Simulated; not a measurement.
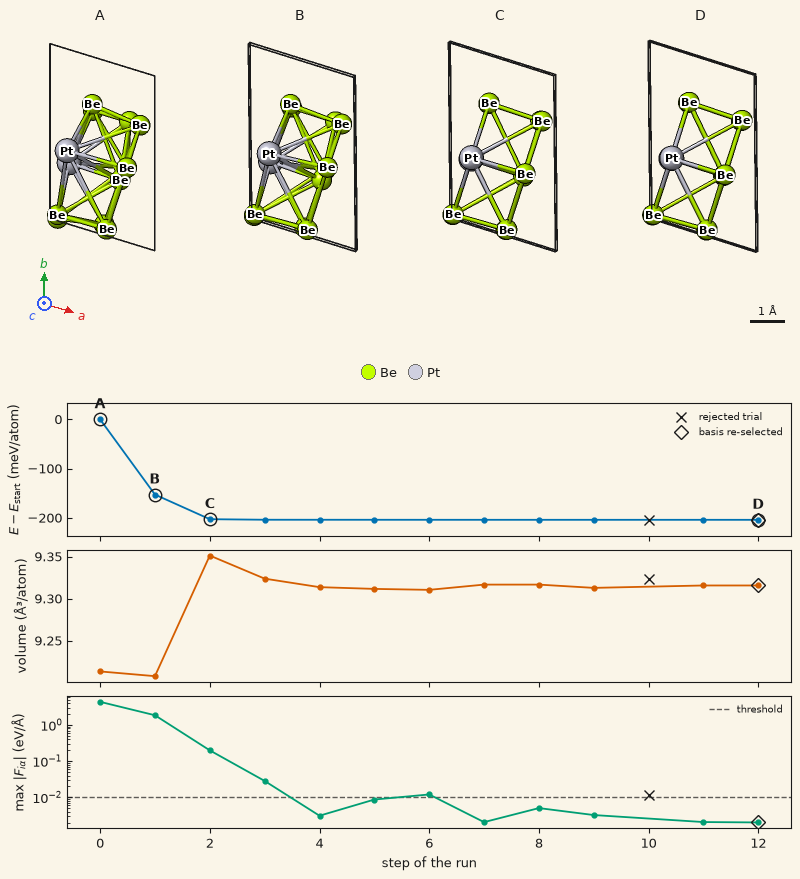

Frames of a relaxation of solid Be₅Pt (built on the Mg5Cd-38 type type), marked on the history of the run. The picture is a ball-and-stick view of the cell of the calculation, reduced to other axes, seen along the c axis. Lengths and directions refer to the drawn axes.

Case: shaken.

Computed with DFT, PBEsol, plane waves, PAW.

Input file:
```yaml
crystal:
  lattice:
    - [6.6189507077, -0.0449500949, -0.0459593369]
    - [-0.0471479356, 1.7055165293, 5.0662530747]
    - [-0.0243426361, -1.6031033384, 5.0328500303]
  atoms:
    - { symbol: Be, position: [0.0214899073, 1.0730527088, 0.9406703583] }
    - { symbol: Be, position: [-0.0004204082, 0.7335547178, 0.6920027701] }
    - { symbol: Be, position: [0.0165608425, 0.4127874424, 0.281099099] }
    - { symbol: Be, position: [0.2626359178, 0.758181706, 0.9370185157] }
    - { symbol: Be, position: [0.2581113548, 0.518309635, 0.5413612103] }
    - { symbol: Pt, position: [0.2548432474, 0.1829304162, 0.1692535146] }
    - { symbol: Be, position: [0.4935510258, 1.0709800447, 0.9632084649] }
    - { symbol: Be, position: [0.5138383796, 0.6704829915, 0.6731797699] }
    - { symbol: Be, position: [0.5351641366, 0.4036534912, 0.32365962] }
    - { symbol: Be, position: [0.7589902059, 0.8606153481, 0.8311202985] }
    - { symbol: Be, position: [0.7596620839, 0.5400854782, 0.4976575651] }
    - { symbol: Pt, position: [0.7608134713, 0.163915233, 0.2540938663] }
kpoints:
  mp_grid: { grid: [4, 6, 6] }
hamiltonian:
  xc: pbesol
scf:
  occupations: { method: fermi_dirac, width: 0.05 }
relax:
  f_tol: 0.01
  cell: {}
  max_steps: 120
```

Describe the path.

Answer. Over 10 accepted moves (12 points after the start) the energy falls by 204 meV per atom. Largest force component: 4.4 eV/Å at the start, 0.002 eV/Å at the end. Pressure: 12.46 GPa at the start and 0.01 GPa at the end. The line search rejected the trial step at point 10 of the run, counted from 0. At 1 point the geometry stayed and the basis and grid were re-selected for the new cell (energy shift of less than 0.05 meV per atom at most each time). The largest move relative to the cell is that of Be4, 0.36 Å roughly along [3 1 0]. Largest moves by element: Be 0.36 Å, Pt 0.29 Å. The drawn cell changes as follows: a 3.309 → 3.362 Å (+1.6 %), b 5.282 → 5.354 Å (+1.4 %), c 6.619 → 6.542 Å (−1.2 %), α 90.5° → 90.0°, β 90.8° → 90.0°, γ 107.1° → 108.3°; the volume changes by +1.1 %. Some distances before and after: Be2–Be3 2.008 → 2.451 Å, Be10–Pt12 1.988 → 2.417 Å, Be4–Be9 2.742 → 2.346 Å, Be3–Be4 2.730 → 2.346 Å. Among the angles between lasting bonds that change: Be4–Be3–Pt12 136.2° → 117.1°, Be4–Be3–Be10 104.0° → 88.4°, Be4–Be2–Be10 101.8° → 86.6°. The space group (tolerance 0.01 Å) goes from P1 (No. 1) to Cmmm (No. 65). The run took 43 s on 1 × NVIDIA H100 80GB HBM3 with 2 threads of AMD EPYC 7R13 Processor (Zen 3), with other jobs on the host, peak memory 1.3 GiB. Energy changes below include the shifts from bases selected anew. From step 0 to 1: Be4 moves most (0.19 Å), energy −153 meV per atom. From step 1 to 2: Be2 moves most (0.20 Å), volume +1.6 %, energy −50.0 meV per atom. From step 2 to 12: Be2 moves most (0.04 Å), volume −0.4 %, energy −1.3 meV per atom.

```tsv
step	E − E(0), meV/atom	largest force component, eV/Å	pressure, GPa	volume, Å³/atom	note
0	0.00	4.3511	12.46	9.213	
1	-152.73	1.8538	4.92	9.208	
2	-202.74	0.1985	-0.37	9.351	
3	-203.84	0.0284	-0.13	9.324	
4	-203.89	0.0031	-0.02	9.314	
5	-203.91	0.0087	0.01	9.312	
6	-203.94	0.0120	0.05	9.310	
7	-203.98	0.0021	-0.01	9.317	
8	-203.98	0.0050	-0.01	9.317	
9	-203.98	0.0032	0.05	9.313	
10	-203.98	0.0119	-0.14	9.324	rejected
11	-203.98	0.0021	0.01	9.316	
12	-204.01	0.0020	0.01	9.316	same geometry, new basis
```
